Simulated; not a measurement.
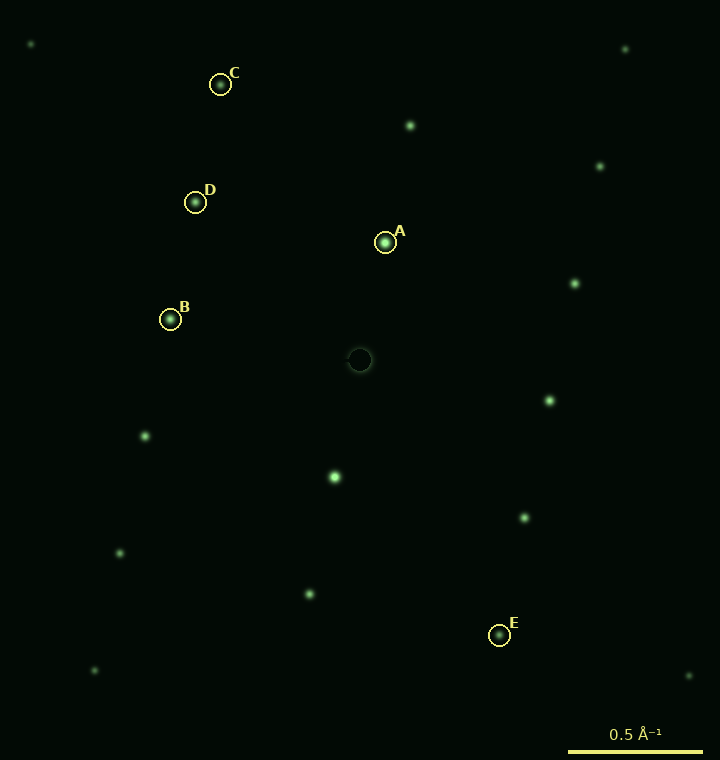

The pattern is a kinematic simulation for 200 kV electrons (no multiple scattering; isotropic B = 0.8 Å²). The zone axis points towards the electron source and the pattern is seen from the source side.

Ir, space group P6_3/mmc (No. 194), a = 2.75 Å, c = 4.45 Å (hexagonal axes). Structure: the end point of a relaxation with DFT PBE, scalar-relativistic, plane waves, PAW; the starting structure was generated, so it need not be a known form of this composition.

```cif
data_structure
_symmetry_space_group_name_H-M 'P6_3/mmc'
_symmetry_Int_Tables_number 194
_cell_length_a 2.7481
_cell_length_b 2.7481
_cell_length_c 4.4522
_cell_angle_alpha 90.000
_cell_angle_beta 90.000
_cell_angle_gamma 120.000
_cell_volume 29.12
loop_
_atom_site_label
_atom_site_type_symbol
_atom_site_symmetry_multiplicity
_atom_site_Wyckoff_symbol
_atom_site_fract_x
_atom_site_fract_y
_atom_site_fract_z
_atom_site_occupancy
Ir1 Ir 2 d 0.33333 0.66667 0.75000 1
```

Spot A is indexed 0 0 -2 and spot B -1 2 0.

Index the other marked spots.

C = 2A + B = -1 2 -4 (d = 0.865 Å). D = A + B = -1 2 -2 (d = 1.169 Å). E = −2A − B = 1 -2 4 (d = 0.865 Å).

Give [uvw].

The cross product of A and B is parallel to [210]; every spot obeys hu + kv + lw = 0.

The PBE cell relaxation behind this (2 atoms in its input) took 24 s (wall time) on 2 threads (processor not recorded). The program was a development build.
